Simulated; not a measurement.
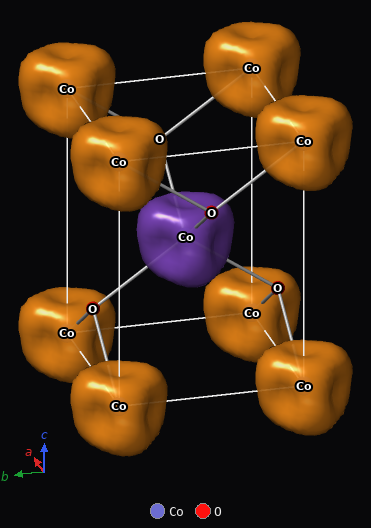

Figure. CoO. Isosurfaces of the spin density (up minus down) at +0.2 (orange) and −0.2 e/Å³ (purple), seen at an oblique angle. Sticks mark near contacts.

Space group I-4m2; started from the zincblende prototype, which need not be the ambient phase; changed on purpose from its base cell (volume × 1.040); computed pressure about −5 GPa in this cell; spin-polarised.

Level of theory: DFT PBE, scalar-relativistic, plane waves, PAW.

The density is the valence pseudo-density of a PAW calculation; it isn't the true density close to the nuclei.

```yaml
crystal:
  lattice:
    - [0.00000, 2.29018, -2.29018]
    - [0.00000, -2.29018, -2.29018]
    - [-4.49519, 0.00000, 0.00000]
  atoms:
    - { symbol: Co, position: [0.00000, 0.00000, 0.00000] }
    - { symbol: O, position: [0.00000, 0.50000, 0.75000] }
    - { symbol: Co, position: [0.50000, 0.50000, 0.50000] }
    - { symbol: O, position: [0.50000, 0.00000, 0.25000] }
```

> Describe the spin distribution.

The largest spin moments sit on Co: +2.1 μB and −2.1 μB in one cell of 4 atoms: antiferromagnetic in this solution, which needn't be the ground state, with some nearest magnetic neighbours parallel and some opposed. The cell of the calculation (4 atoms) carries 0.0 μB of net spin moment.

Run time: the PBE fixed-volume relaxation behind this (4 atoms in its input) took 60 s on 2 threads of Arm Neoverse V2, with a peak memory of 0.57 GiB. Launch command: `dft run input.yaml --threads 2 --pin off --max-ram 2662MiB --backend cpu --events-out ev --progress --plain --runs-dir out`. The host was shared, so the time is rough. The program was a development build.
